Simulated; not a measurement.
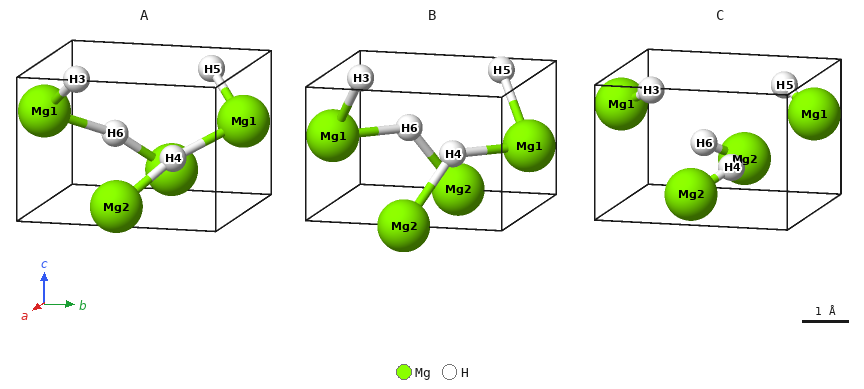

3 geometries from one relaxation of solid MgH2 (a generated structure, set up in P4_2) (coarse preliminary run), in shuffled order. A ball-and-stick model of the cell of the calculation, seen slightly off an axis.

All numbers below come from DFT PBE, scalar-relativistic, plane waves, PAW. Set-up: plane-wave cutoff 420 eV; k-point mesh 4 × 4 × 6; occupations gaussian; smearing width 0.1 eV; no spin polarisation; cell and atoms relaxed; force threshold 0.04 eV/Å; at most 70 steps.

### Put them in the order of the run, from the start to the converged end.

C, A, B. They are steps 0, 3, 9, at +1854 meV per atom, +162 meV per atom relative to the last. After 7 accepted moves (9 points after the start) the energy has fallen by 1854 meV per atom. Largest force component: 10 eV/Å at the start, 0.0012 eV/Å at the end. Pressure: 48.78 GPa at the start and 0.05 GPa at the end. The line search rejected the trial step at point 7 of the run, counted from 0. At 1 point the geometry stayed and the basis and grid were re-selected for the new cell (energy shift of 0.2 meV per atom at most each time). The largest moves relative to the cell, 0.69 Å, are those of Mg1 and Mg2. Mg2 goes along −c. Largest moves by element: Mg 0.69 Å, H 0.39 Å. The drawn cell changes as follows: a = b 4.437 → 4.513 Å (+1.7 %), c 3.045 → 3.015 Å (−1.0 %); the volume changes by +2.4 %. Among the contacts that change: Mg1–H3 2.793 → 1.957 Å, Mg1–H3 (another image) 1.217 → 1.957 Å, Mg1–H4 2.284 → 1.943 Å. New near contacts form, among them: Mg1–H3 (2.79 → 1.96 Å), Mg1–H5 (2.79 → 1.96 Å), Mg2–H4 (2.79 → 1.96 Å), Mg2–H6 (2.79 → 1.96 Å). Bond angles that change, for instance: H3–Mg1–H5 133.0° → 79.3°. The space group (tolerance 0.01 Å) goes from P4_2 (No. 77) to P4_2/mnm (No. 136).

Timing: the PBE cell relaxation behind this (6 atoms in its input) took 21 s of wall time on one thread of Intel Xeon at 2.7 GHz, with a peak memory of 0.35 GiB. Command: `dft run input.yaml --threads 1 --pin off --max-ram 2560MiB --backend cpu --events-out ev --progress --plain --runs-dir out`. The host was shared, and the program was a development build.
